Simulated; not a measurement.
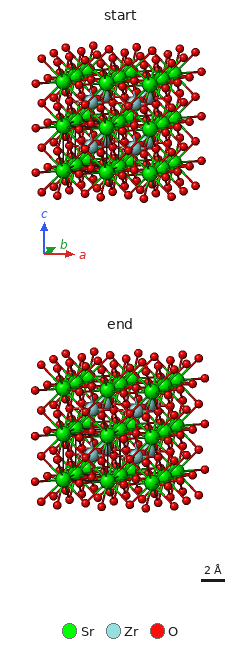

The structure of solid SrZrO3 (built on the cubic perovskite B host type) before (top) and after (bottom) a relaxation, at one scale.

Style: ball-and-stick. Shown: the cell of the calculation, repeated 2 × 2 × 2 with one cell outlined, slightly off an axis.

Method: DFT, PBE, plane waves, PAW. Set-up: plane-wave cutoff 420 eV; k-point mesh 6 × 6 × 6; occupations fermi dirac; smearing width 0.02 eV; no spin polarisation; cell and atoms relaxed; force threshold 0.005 eV/Å.

> What changed between the two?

No atom moves by more than 0.005 Å relative to the cell. The drawn cell changes as follows: a = b = c 4.073 → 4.172 Å (+2.4 %); the volume changes by +7.5 %. Among the contacts that change: Sr–Zr 3.527 → 3.613 Å, O–Sr 2.880 → 2.950 Å, O–Zr 2.036 → 2.086 Å. The space group stays Pm-3m (No. 221). Over 4 accepted moves (6 points after the start) the energy falls by 0.192 eV per cell of the calculation. All forces vanish by symmetry, so only the cell relaxes. Pressure: 12.92 GPa at the start and 0.03 GPa at the end. At 2 points the geometry stayed and the basis and grid were re-selected for the new cell (energy shift of 22.2 meV per cell of the calculation at most each time).

Run time: the PBE relaxation behind this (5 atoms in its input) took 4.8 s of wall time on 2 threads of AMD EPYC 7R13 (Zen 3), with a peak memory of 0.58 GiB. Launch command: `dft run input.yaml --threads 2 --pin off --max-ram 20275MiB --backend cpu --events-out ev --progress --plain --runs-dir out`. The machine was shared, so the time is rough. The program was a development build.
